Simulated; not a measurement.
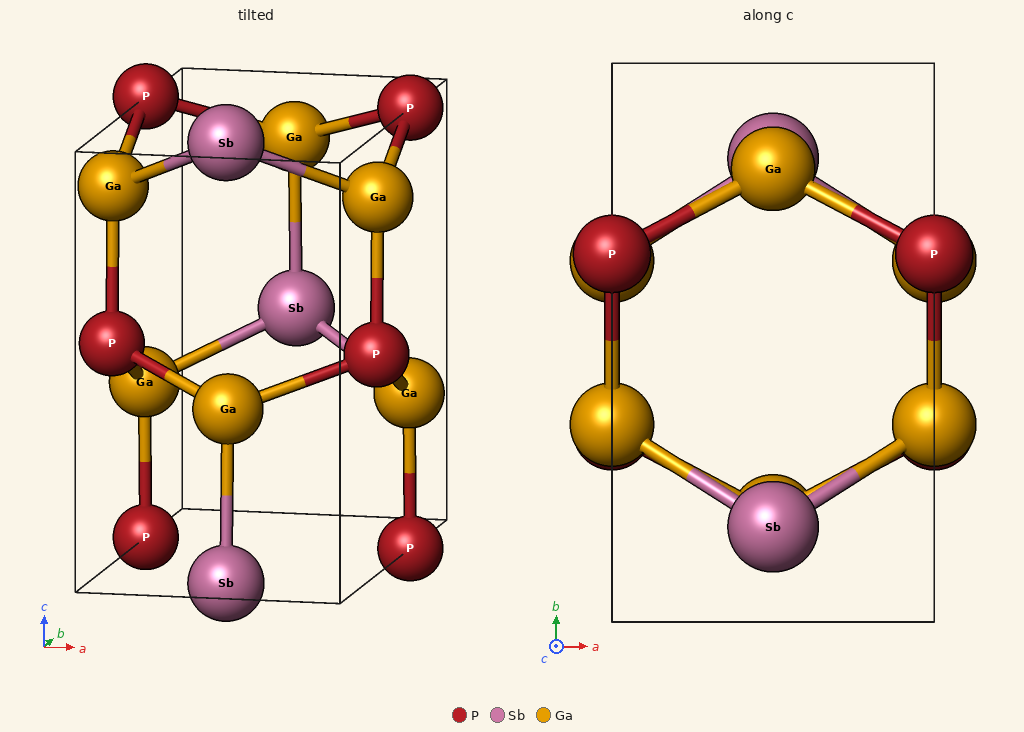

View slightly off an axis and along the c axis, drawn as a ball-and-stick model. The frame is the conventional unit cell; atoms at its boundary are shown with their periodic copies.

Ga₂SbP, space group Pmc2_1 (No. 26), a = 4.08 Å, b = 7.07 Å, c = 6.73 Å, α = 90.00°, β = 90.00°, γ = 90.00°.

Level of theory and settings: difference of finished runs, DFT, PBE0, plane waves, PAW, plane-wave cutoff 420 eV.

> What is the band gap, if any?

A semiconductor at this level, with a gap of 1.54 eV.

It derives from a structure type filled with these elements by a generator (whether the compound takes this form wasn't checked). Earlier steps of the study, as a rule a relaxation of our own, may have changed the cell and positions, so they can lie some per cent off the listed ones. It was the input of a calculation with the program.
